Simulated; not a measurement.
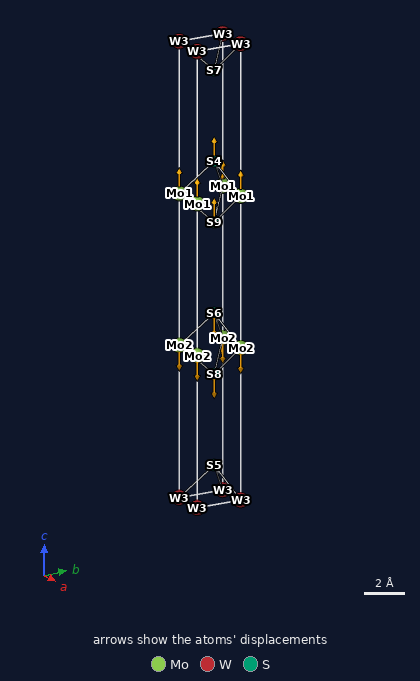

Normal modes of a crystal of Mo₂WS₆ (a generated structure), space group P-6m2 (No. 187), at the zone centre. The optical levels lie at 2i (×4), 7, 8, 276 (×4), 287 (×2), 345 (×2), 373 (×4), 397 (×2), 407, 426, 458 (×2) cm⁻¹. One mode is drawn. The orange arrows are the displacements of the atoms (eigenvector over the root of the mass), of arbitrary overall length and sign. The picture is a ball-and-stick view of the cell of the calculation, seen slightly off an axis.

Theory: DFT PBE, scalar-relativistic, plane waves, PAW. Set-up: plane-wave cutoff 420 eV; k-point mesh 12 × 12 × 2; occupations fixed; no spin polarisation.

Frequencies are those without the non-analytic (LO–TO) term.

### Which of these frequencies is the drawn mode's?

The level at 8 cm⁻¹. This is the A₁′ mode, optical level 3 of 11, counted from below (close levels taken together), Raman-active by symmetry. The W atoms stay at rest; all motion is along c; whole layers move rigidly against one another; the kinetic energy is shared as Mo 60 %, S 40 %. The frequency is so near zero that its sign isn't certain.

Limits of the set-up: without a dispersion correction the spacing of layers or molecules that only dispersion holds together is unreliable.

The PBE phonon run behind this needed 40 min (wall time) on 4 threads of Arm Neoverse N1, with a peak memory of 3.6 GiB. The command was `dft run input.yaml --threads 4 --pin off --max-ram 8192MiB --backend cpu --events-out ev --progress --plain --runs-dir out`. The host was shared, so the time is rough. The program was a development build.
